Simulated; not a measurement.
## Wannier-function calculation of SnO$_{2}$

The run: Wannier-function calculation of SnO$_{2}$ (Fm-3m, 3 atoms in the cell). Method and program: maximally localised Wannier functions of r2SCAN bands, plane waves, PAW, no spin polarisation.

The structure was built on a prototype by a generator. The geometry comes from this level: r2SCAN. It belongs to a series of runs on one base structure; here: cation s and anion p, disentangled.

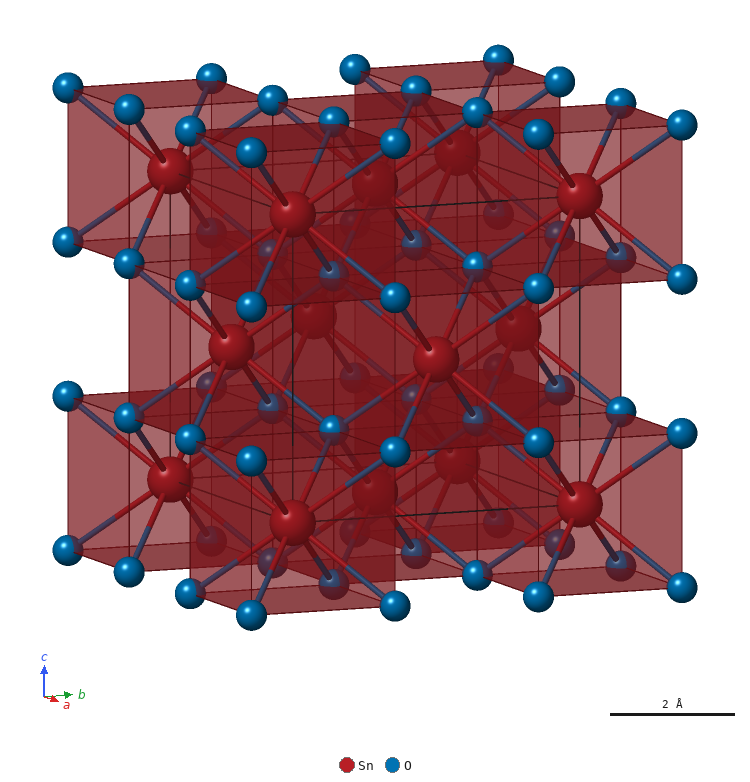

**Figure 1.** The input geometry (polyhedral view of the cell 4 times as large as that of the calculation, set on its symmetry axes, seen slightly off an axis; polyhedra are completed across the faces of the cell). An atom can appear more than once, as a periodic image.

The input:
```yaml
crystal:
  lattice:
    - [0.0, 2.5334669716, 2.5334669716]
    - [2.5334669716, 0.0, 2.5334669716]
    - [2.5334669716, 2.5334669716, 0.0]
  atoms:
    - { symbol: Sn, position: [0.0, 0.0, 0.0] }
    - { symbol: O, position: [0.25, 0.25, 0.25] }
    - { symbol: O, position: [0.75, 0.75, 0.75] }
kpoints:
  mp_grid: { grid: [6, 6, 6] }
  band_path:
    path:
      - [[0.0, 0.0, 0.0], [0.5, 3.016837454396e-35, 0.5], [0.625, 0.25, 0.625]]
      - [[0.375, 0.375, 0.75], [0.0, 0.0, 0.0], [0.5, 0.5, 0.5], [0.5, 0.25, 0.75], [0.5, 3.016837454396e-35, 0.5]]
    npoints: 10
hamiltonian:
  xc: r2scan
scf:
  occupations: { method: fixed }
  n_extra_bands: 7
output:
  forces: false
  stress: false
  eigenvalues: true
  wannier:
    kmesh: [6, 6, 6]
    projections: [{ species: Sn, l: s, shell: 5 }, { species: O, l: p, shell: 2 }]
    minimise: true
    write_hr: true
    conv_tol: 1.0e-08
    max_iter: 3000
    disentanglement: { window: [1.41, 24.27], frozen_window: [4.41, 13.07] }
  write_density: true
  write_potential: true
  elf: true
  volumetric_format: npy
```

File wannier.win:
```
! dft wannier90 interface
! projections by site (counted from 0) and shell: 0 5S, 1 2P, 2 2P
! states of the run's bands (counted from 1): 1-18
num_bands = 18
num_wann  = 7
num_iter  = 2000
conv_tol = 1e-8
conv_window = 5
dis_win_min = 1.41
dis_win_max = 24.27
dis_froz_min = 4.41
dis_froz_max = 13.07
dis_num_iter = 10000
guiding_centres = true
write_hr = true

begin unit_cell_cart
Ang
                      0.0             2.5334669716             2.5334669716
             2.5334669716                      0.0             2.5334669716
             2.5334669716             2.5334669716                      0.0
end unit_cell_cart

begin atoms_frac
Sn                       0.0                      0.0                      0.0
O                       0.25                     0.25                     0.25
O                       0.75                     0.75                     0.75
end atoms_frac

mp_grid = 6 6 6
```

Machine: 4 threads of AMD EPYC (Zen 5), 32 GiB of memory available, shared host.

Command:
```bash
dft run input.yaml --threads 4 --pin off --max-ram 3686MiB --backend cpu --events-out ev --progress --plain --runs-dir out
```

Output:
```
scf.n_extra_bands = 7 over 13 filled bands (N_el = 26.0): the run solves 20 bands
Engine: dft, x86_64-unknown-linux-gnu
Pseudopotentials: kind: paw
Pseudopotential: Sn, paw, valence charge 14, recommended cutoff 500 eV (meta_gga), Sn.paw
Pseudopotential: O, paw, valence charge 6, recommended cutoff 500 eV (meta_gga), O.paw
Functional definition: r2SCAN
  parameter k0 = 0.174
  parameter k1 = 0.065
  parameter a1 = 4.9479
  exchange = r2scan_x(k0 = k0, k1 = k1, a1 = a1)
  correlation = r2scan_c
Crystal: 3 atoms, lattice volume = 32.522 Å³
Basis set: ecut = 500 eV, 869 PW (Γ), exchange–correlation on 108×108×108 points (64 copies of the dense FFT grid, shifted against one another)
Bands: 20, of which v1, the nominal top of the filled ones, is band 13 counted from 1 (12 counted from 0)
Symmetry: 48 space group operations
Space group: Fm-3m (ITA 225), of the structure as read, at distance tolerance 3.2e-5 Å
k-points: 16 of 216
Non-local potential: Sn, projectors of the file, l = 0: 2, l = 1: 2, l = 2: 2, l = 3: 2
Non-local potential: O, projectors of the file, l = 0: 2, l = 1: 2, l = 2: 1
PAW form: soft (Blöchl's): semilocal exchange-correlation on the pseudo side does not see the compensation charge
PAW frozen core: Sn, regenerated for the run's functional (the file was generated under x = pbe(κ = 0.804, μ = 0.2195149727645171), c = pbe(β = 0.06672455060314922))
PAW frozen core: O, regenerated for the run's functional (the file was generated under x = pbe(κ = 0.804, μ = 0.2195149727645171), c = pbe(β = 0.06672455060314922))
PAW one-centre angular grid: Sn, 590 points (default); XC on 249 of its mesh's 2787 points in the sphere
PAW one-centre angular grid: O, 302 points (default); XC on 160 Gauss nodes
Initial density: superposition of atomic densities (neutral atoms: chi_scale 0, normalization atom), corrected by the library's trained network
Initial wavefunctions: pseudopotential atomic-orbital guess
Functional: x = r2scan, c = r2scan; τ floored in thin density (d = 2e-4 eV/Å³)
SCF iter   1: F=—  HF=-7175.308637 eV  |F-HF|=—  |Δ(HF+E_count)|=         —  Δρ=1.56e-2  dr2=7.77e-2  dr2_τ=1.45e-1  ethr=1.77e-3  ⟨swp⟩=4.0  Hψ=1329  notcnv=0  defer=68
preconditioner: auto → none  [insulator: Δε(μ)=0.995 eV  Ē_g=24.636 eV  n_scr=14 (ndim 8)  ℏωp=33.2 eV  f_vac=0.034  ε∞_Penn≈2.8]
SCF iter   2: F=—  HF=-7175.372690 eV  |F-HF|=—  |Δ(HF+E_count)|=   6.41e-2  Δρ=8.35e-3  dr2=7.79e-3  dr2_τ=3.00e-3  ethr=2.99e-4  ⟨swp⟩=2.3  Hψ=611  notcnv=0  defer=77
SCF iter   3: F=—  HF=-7175.371640 eV  |F-HF|=—  |Δ(HF+E_count)|=   1.05e-3  Δρ=3.20e-3  dr2=1.73e-3  dr2_τ=1.19e-4  ethr=3.00e-5  ⟨swp⟩=2.1  Hψ=410  notcnv=0  defer=78
SCF iter   4: F=—  HF=-7175.371541 eV  |F-HF|=—  |Δ(HF+E_count)|=   9.88e-5  Δρ=1.22e-3  dr2=1.98e-4  dr2_τ=1.35e-5  ethr=6.66e-6  ⟨swp⟩=2.0  Hψ=316  notcnv=0  defer=78
SCF iter   5: F=—  HF=-7175.371538 eV  |F-HF|=—  |Δ(HF+E_count)|=   3.30e-6  Δρ=2.89e-4  dr2=9.63e-6  dr2_τ=8.26e-7  ethr=7.61e-7  ⟨swp⟩=1.0  Hψ=282  notcnv=0  defer=39
SCF iter   6: F=—  HF=-7175.371535 eV  |F-HF|=—  |Δ(HF+E_count)|=   3.47e-6  Δρ=4.44e-5  dr2=2.51e-7  dr2_τ=1.80e-8  ethr=3.70e-8  ⟨swp⟩=1.2  Hψ=307  notcnv=0  defer=38
SCF iter   7: F=-7175.371535 eV  HF=-7175.371535 eV  |F-HF|=3.37e-10  |Δ(HF+E_count)|=   4.70e-9  Δρ=2.58e-6  dr2=1.08e-9  dr2_τ=7.54e-11  ethr=3.85e-10  ⟨swp⟩=7.6  Hψ=1375  notcnv=0
SCF 1 converged in 7 iterations: F = -7175.371535 eV  dr2 = 1.08e-9
  greatest PAW one-centre occupation: 0.995 electrons in one spin orbital (limit 2), on the Sn atom at site 0 (counted from 0), in its partial waves of l = 2
```

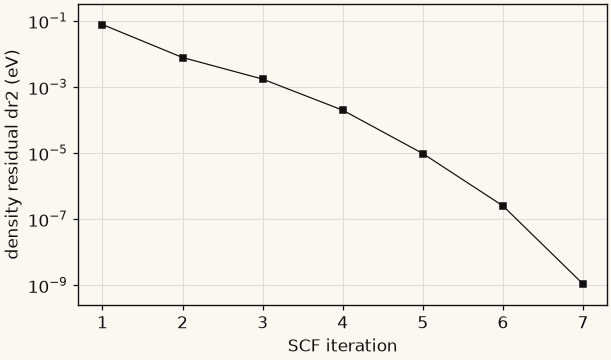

**Figure 2.** Convergence of the self-consistent field: density residual dr2 against the SCF iteration. The residual falls at every step.

```
NSCF: frozen V_eff on 62 k-points
NSCF: frozen V_eff on 19 k-points
the Wannier pass solved 19 of the 216 points of its mesh, and has the states at the others by symmetry: states obtained by the crystal's operations at points that were solved too leave a residual of 2.86e-13 eV (read by the count's bands and the next), within 4.17e-6 eV
NSCF: frozen V_eff on 19 k-points
the Wannier pass solved 19 of the 216 points of its mesh, and has the states at the others by symmetry: states obtained by the crystal's operations at points that were solved too leave a residual of 3.16e-13 eV (read by the count's bands and the next), within 4.17e-6 eV
SCF converged after 7 iterations
Free energy (F): -7175.371535 eV
Harris-Foulkes:  -7175.371535 eV  (|F-HF|=3.37e-10)
Internal energy: -7175.371535 eV  (E = F + TS)
E sigma→0 (E₀):  -7175.371535 eV
Fermi energy:    11.412113 eV
--- Per-component energies (eV) ---
  E_band       = -27.115865
  E_kinetic    = 544.586830
  E_local      = -1182.916378  (includes V_loc(G=0)·N_el)
  E_nonlocal   = 65.613372
  E_hartree    = 648.195288
  E_xc         = -518.519327
  E_vxc        = -311.977455  (∫ρ·V_xc dr)
  E_paw        = -4492.669481  (= ΣΔE_a)
  E_vpaw       = -458.209631  (= ΣTr[D̂ρ^β])
  E_aug_tail   = 0.002108  (compensation charges beyond the density's cutoff)
  E_vtau       = 19.393825  (kinetic-family band-sum trace: ∫τ·v_τ [+ j·A + Jᵃ·Aᵃ] dr)
  E_ewald      = -2240.335385
  E_core_change = 0.671438  (= ΣΔE_core)
  E_smearing   = -0.000000  (= −TS)
  E_closure    = -0.000000  (closes the sum)
  Σ components = -7175.371535   (vs F -7175.371535, Δ=0.00e0)
--- Band table (eV; the first three rows and the last of 16) ---
  k-point 0: bands = ["-9.7649", "-9.7649", "-9.7649", "-9.6092", "-9.6092", "-9.2531", "-5.3816", "8.4065", "8.4065", "8.4065", "10.0023", "10.0023", "10.0023", "12.2707", "19.3261", "19.3261", "19.3261", "25.3505", "27.7058", "27.7058"]
  k-point 1: bands = ["-9.9186", "-9.7443", "-9.7443", "-9.6091", "-9.6091", "-8.9432", "-5.3527", "7.5039", "8.2800", "8.2800", "8.8655", "9.8095", "9.8095", "14.1258", "19.0729", "20.0292", "20.0292", "27.2080", "27.7900", "27.7900"]
  k-point 2: bands = ["-10.2318", "-9.7197", "-9.7197", "-9.5913", "-9.5913", "-8.0343", "-5.6331", "6.0792", "7.8810", "8.0593", "8.0593", "9.4257", "9.4257", "16.1931", "19.5001", "21.7019", "21.7019", "27.8672", "27.8672", "28.5447"]
  k-point 15: bands = ["-10.3157", "-9.9131", "-9.6641", "-9.5922", "-9.5840", "-6.8777", "-5.7064", "3.1997", "5.3843", "6.9747", "9.5785", "11.1192", "11.4121", "16.2095", "20.9224", "21.3255", "23.3260", "24.7166", "29.6416", "30.6255"]
Wannier search: line search 1 of at most 3000: gauge-dependent spread (as the search counts it) 0.1424744 Å², largest recent change 1.6e-1 Å² and fall left 1.6e-5 Å² against conv_tol 1.0e-8 Å², 0 stops escaped
```

File rho_z.tsv:
```
# z_ang	rho[e/angstrom^3]
# format = dft-planar-average/11
# lattice	0.000000000	2.533466972	2.533466972
# lattice	2.533466972	0.000000000	2.533466972
# lattice	2.533466972	2.533466972	0.000000000
# sites	3
# site	50	0.000000000	0.000000000	0.000000000
# site	8	1.266733486	1.266733486	1.266733486
# site	8	3.800200457	3.800200457	3.800200457
0.000000	1.362652e0
0.132699	1.324977e0
0.265397	1.230992e0
0.398096	1.120290e0
0.530795	1.022991e0
0.663493	9.457906e-1
0.796192	8.773661e-1
0.928890	8.027559e-1
1.061589	7.123293e-1
1.194288	6.048461e-1
1.326986	4.902449e-1
1.459685	3.872092e-1
1.592384	3.138004e-1
1.725082	2.778130e-1
1.857781	2.778130e-1
1.990480	3.138004e-1
2.123178	3.872092e-1
2.255877	4.902449e-1
2.388576	6.048461e-1
2.521274	7.123293e-1
2.653973	8.027559e-1
2.786671	8.773661e-1
2.919370	9.457906e-1
3.052069	1.022991e0
3.184767	1.120290e0
3.317466	1.230992e0
3.450165	1.324977e0
```

File v_z.tsv:
```
# z_ang	v_es[eV]	v_tot[eV]
# format = dft-planar-average/11
# xc	r2scan
# density_cutoff_ev	2000
# datasets	Sn=:simpson_from_first_knot:soft:shift=0	O=:simpson_from_first_knot:soft:shift=0
# lattice	0.000000000	2.533466972	2.533466972
# lattice	2.533466972	0.000000000	2.533466972
# lattice	2.533466972	2.533466972	0.000000000
# sites	3
# site	50	0.000000000	0.000000000	0.000000000
# site	8	1.266733486	1.266733486	1.266733486
# site	8	3.800200457	3.800200457	3.800200457
0.000000	1.078960e1	-5.099136e0
0.132699	1.012821e1	-5.684312e0
0.265397	8.616454e0	-6.927447e0
0.398096	6.889646e0	-8.180568e0
0.530795	5.344644e0	-9.132621e0
0.663493	4.319695e0	-9.516038e0
0.796192	4.093980e0	-9.021119e0
0.928890	4.780559e0	-7.581042e0
1.061589	6.236893e0	-5.532223e0
1.194288	8.143040e0	-3.119416e0
1.326986	1.008505e1	-5.599576e-1
1.459685	1.183090e1	1.726668e0
1.592384	1.331690e1	3.569921e0
1.725082	1.433407e1	4.849528e0
1.857781	1.433407e1	4.849528e0
1.990480	1.331690e1	3.569921e0
2.123178	1.183090e1	1.726668e0
2.255877	1.008505e1	-5.599576e-1
2.388576	8.143040e0	-3.119416e0
2.521274	6.236893e0	-5.532223e0
2.653973	4.780559e0	-7.581042e0
2.786671	4.093980e0	-9.021119e0
2.919370	4.319695e0	-9.516038e0
3.052069	5.344644e0	-9.132621e0
3.184767	6.889646e0	-8.180568e0
3.317466	8.616454e0	-6.927447e0
3.450165	1.012821e1	-5.684312e0
```

File wannier.spreads.toml:
```
omega_i_ang2 = 7.118004540935559
omega_d_ang2 = 0.003186307400076789
omega_od_ang2 = 0.11947766047011779
omega_total_ang2 = 7.240668508805753
least_projectability = 0.37508537915391343
b_vectors_match_mmn = true
n_iter = 24
converged = true
rejected_fitted_steps = 0
dis_converged = true
dis_n_iter = 76
dis_n_moved = 0
dis_level_miss = 0.0007254161994655632

[[wannier]]
r = [3.8169414130014734, 3.8333267302821397, 3.8169414048967756]
spread = 0.9197858218602946

[[wannier]]
r = [3.7670741614884493, 3.7834595452516693, 3.8169413637486054]
spread = 0.919785824859666

[[wannier]]
r = [1.2499924768424413, 1.2834745183096252, 1.2998597214675445]
spread = 0.919785825963154

[[wannier]]
r = [3.816941352785156, 3.783459543045492, 3.7670741598187156]
spread = 0.9197858311777836

[[wannier]]
r = [1.2998598261618683, 1.283474300996526, 1.2499926432193036]
spread = 0.9197858377197363

[[wannier]]
r = [1.2499925955886082, 1.2336071944763194, 1.2499925408071082]
spread = 0.919785838772845

[[wannier]]
r = [-0.0000000015187509763505465, 0.000000002109921056660425, -0.0000000012116870502809805]
spread = 1.7219535284520597

[[curvature_check]]
after_line_search = 8
omega_tilde_before_ang2 = 0.1424256660819414
krylov_steps = 49
lowest_ritz_value_ang2 = -0.022238360761523298
residual_ang2 = 6.87019121509792e-20
settled = true
first_negative_step = 2
curvature_along_ang2 = -0.022227079078304235
angle_rad = 1.3032664978464537
omega_tilde_after_ang2 = 0.12544346887116334
outcome = "escaped"

[[curvature_check]]
after_line_search = 24
omega_tilde_before_ang2 = 0.12266396787019458
krylov_steps = 30
lowest_ritz_value_ang2 = 0.0049378553076481575
residual_ang2 = 1.2423849671318241e-11
settled = true
outcome = "no-negative-curvature"
```

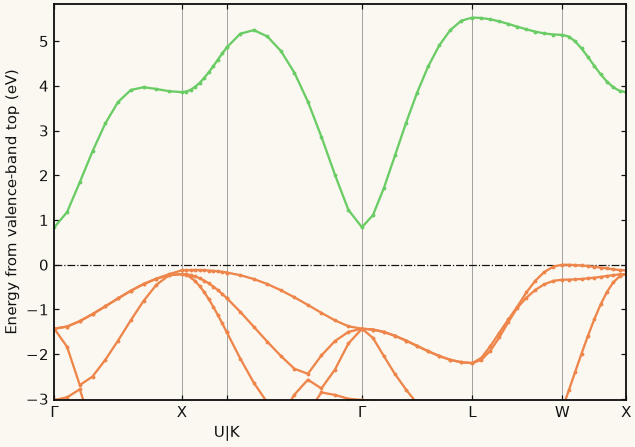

**Figure 3.** Band structure along Γ–X–U|K–Γ–L–W–X, with energies from the valence-band top. There is a gap of 0.84 eV on this path, indirect, from W to Γ.

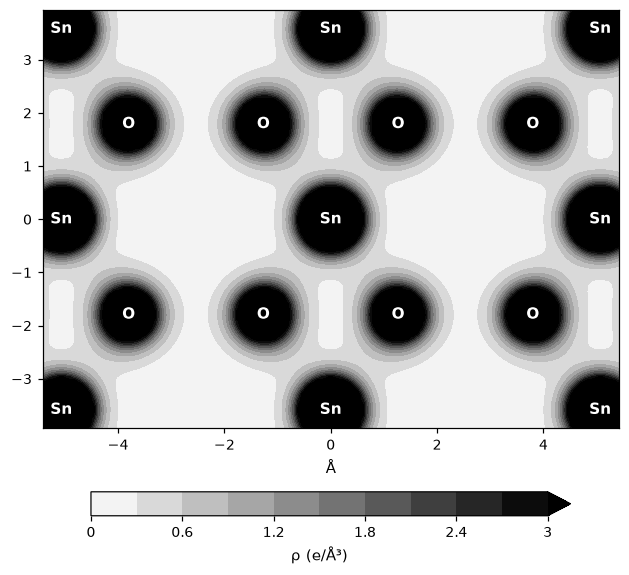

**Figure 4.** Valence charge density (pseudo) on the (011) plane of the conventional cell. Atoms in the plane: Sn and O. Sn–O (2.19 Å): ρ at the midpoint is about 0.5 e/Å³. Away from the nuclei the density in this plane falls to 0.02 e/Å³ at its lowest. The fields are those of the smooth PAW valence density.

Summary:

```csv
quantity,value
outcome,converged
space group (tolerance 0.01 Å),Fm-3m (225)
electrons treated,26
free energy,−7175.3715 eV
total spread of the Wannier functions,7.241 Å²
Fermi energy,11.412 eV
gap on the k-point mesh,0.86 eV
wall time,1.6 s (CPU time 4.7 s)
peak memory,0.52 GiB
```
